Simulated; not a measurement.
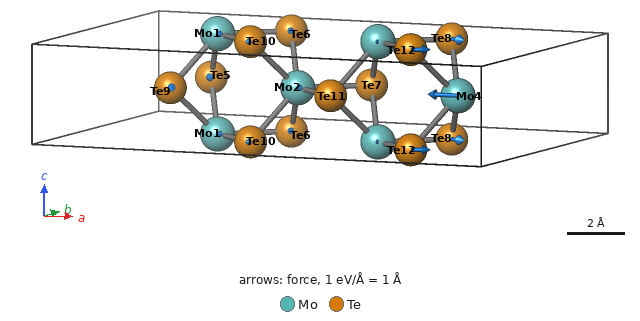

Starting geometry of a wire of composition Te₂Mo with the computed forces as blue arrows. The picture is a ball-and-stick view of the cell of the calculation, with the vacuum cut short, seen slightly off an axis.

Case: zigzag ribbon, 4 formula units a period.

Computed with an electronic-structure code, DFT PBE, scalar-relativistic, plane waves, PAW. (plane-wave cutoff 420 eV; k-point mesh 1 × 1 × 15; occupations gaussian; smearing width 0.05 eV; no spin polarisation; cell relaxed at fixed a, b, alpha, beta, gamma; force threshold 0.02 eV/Å; at most 45 steps)

What follows when this structure is relaxed?

It isn't relaxed: the largest force vector, on a Mo atom, is 1.18 eV/Å. The final displacements follow the starting forces only in part (cosine between the two patterns 0.68). Over 10 accepted moves (11 points after the start) the energy falls by 0.787 eV per cell of the calculation. The largest force component goes from 1.2 to 0.012 eV/Å. At 1 point the geometry stayed and the basis and grid were re-selected for the new cell (energy shift of 0.9 meV per cell of the calculation at most each time). The largest move relative to the layer's centre is that of a Mo atom, 0.78 Å. Largest moves by element: Mo 0.78 Å, Te 0.34 Å. Along the periodic axis the drawn cell goes c 3.555 → 3.498 Å (−1.6 %). Near-neighbour distances that change, for instance: Mo–Mo 3.555 → 2.706 Å, Mo–Te 2.735 → 2.899 Å, Mo–Te 2.735 → 2.786 Å, Mo–Te 2.735 → 2.709 Å. New near contacts form: Mo–Mo (3.56 → 2.71 Å). Among the angles between lasting bonds that change: Te–Mo–Te 135.9° → 178.6°, Mo–Te–Mo 81.1° → 57.6°, Te–Mo–Te 82.7° → 99.5°.

The PBE cell relaxation behind this (12 atoms in its input) took 6.2 min (wall time) on 4 threads of Intel Xeon Platinum 8259CL (Skylake/Cascade Lake), with a peak memory of 2.4 GiB. Command: `dft run input.yaml --threads 4 --pin off --max-ram 11264MiB --backend cpu --events-out ev --progress --plain --runs-dir out`. The host was shared, so the time is rough. The program was a development build.
